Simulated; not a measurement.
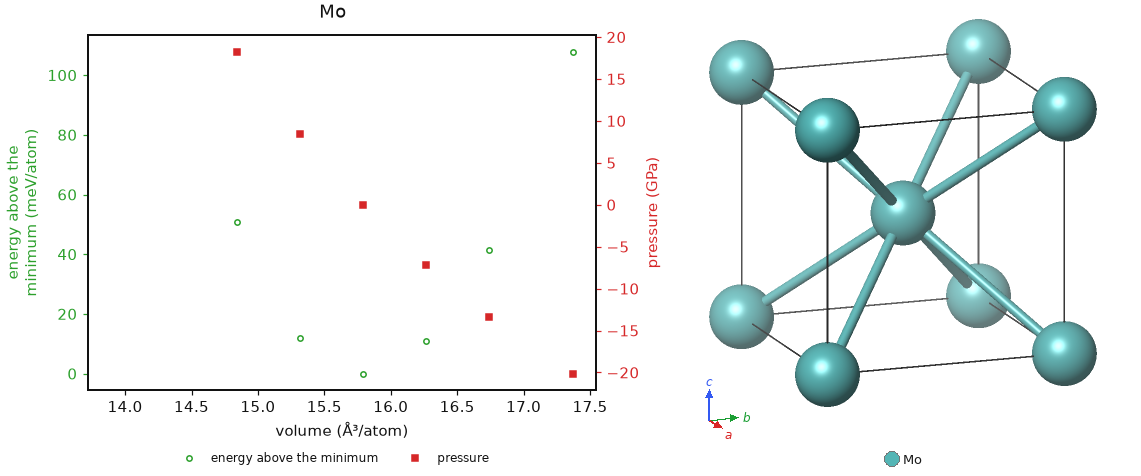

Plotted: energy above the minimum and pressure against volume for Mo, space group Im-3m (No. 229). The conventional cell is drawn beside the plot.

Cell as given: a = 2.737 Å, b = 2.737 Å, c = 2.737 Å, α = 109.47°, β = 109.47°, γ = 109.47°; 1 atom.

How it was computed, with an electronic-structure code: third-order Birch-Murnaghan fit to density functional energies at scaled volumes of the given relaxed cell, shape and atoms relaxed at each volume (as far as symmetry leaves them free); energies count from the fitted minimum; plane waves with PAW datasets, Γ-centred k mesh. Level: PBE, no spin polarisation.

wave cutoff 420 eV; k mesh 24×24×24; occupations Gaussian; smearing width 0.1 eV.

The points at volume 13.895 Å³/atom and 14.369 Å³/atom are left out of the plot. What values does the calculation give there?

```
volume (Å³/atom)  energy above the minimum (meV/atom)  pressure (GPa)
          13.895                                229.3           43.41
          14.369                                121.5           29.85
```

Wall-clock times, where recorded: PBE single point (7 runs), 7.8 to 9.8 s each; PBE cell relaxation, 43 s. They ran on one thread of Intel Xeon at 2.5 GHz (Skylake/Cascade Lake). This isn't a like-for-like benchmark. The hosts were shared with other jobs. The program was a development build.
